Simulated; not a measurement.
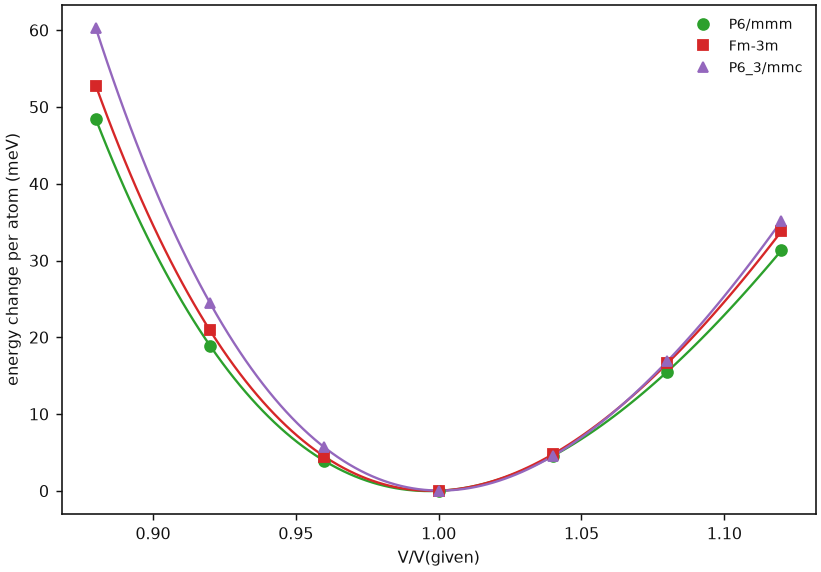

The plot gives the computed energy change per atom against V/V(given), with one curve for each structure, for Zn. Each energy curve has its own zero, so the curves don't rank the structures.

Computed with an electronic-structure code: plane-wave DFT, scalar-relativistic PAW made under PBE with cores redone for the functional, no dispersion; the given relaxed cell is scaled uniformly, energy at zero smearing counts from the unscaled cell, pressure at the given Fermi-Dirac smearing is positive in compression. Level: RPBE, no spin polarisation.

- wave cutoff: 420 eV
- smearing width: 0.1 eV

Settings that differ: P6/mmm: k mesh 9×9×13; Fm-3m: k mesh 15×15×15; P6_3/mmc: k mesh 22×22×10; V(given) differs: P6/mmm 16.36 Å³/atom, Fm-3m 15.89 Å³/atom, P6_3/mmc 15.86 Å³/atom.

The numbers behind the figure:

P6/mmm:
```
V/V(given)  energy change per atom (meV)
      0.88                         48.42
      0.92                         18.89
      0.96                          3.92
      1.00                          0.00
      1.04                          4.54
      1.08                         15.52
      1.12                         31.33
```

Fm-3m:
```
V/V(given)  energy change per atom (meV)
      0.88                         52.77
      0.92                         20.91
      0.96                          4.46
      1.00                          0.00
      1.04                          4.78
      1.08                         16.61
      1.12                         33.81
```

P6_3/mmc:
```
V/V(given)  energy change per atom (meV)
      0.88                         60.27
      0.92                         24.50
      0.96                          5.65
      1.00                          0.00
      1.04                          4.55
      1.08                         16.91
      1.12                         35.14
```

Run times: 21 timed runs behind this (RPBE equation of state) took 0.8 to 4.1 s of wall time each (median 3.2 s), on 2 to 4 threads (processor not recorded). The program was a development build.
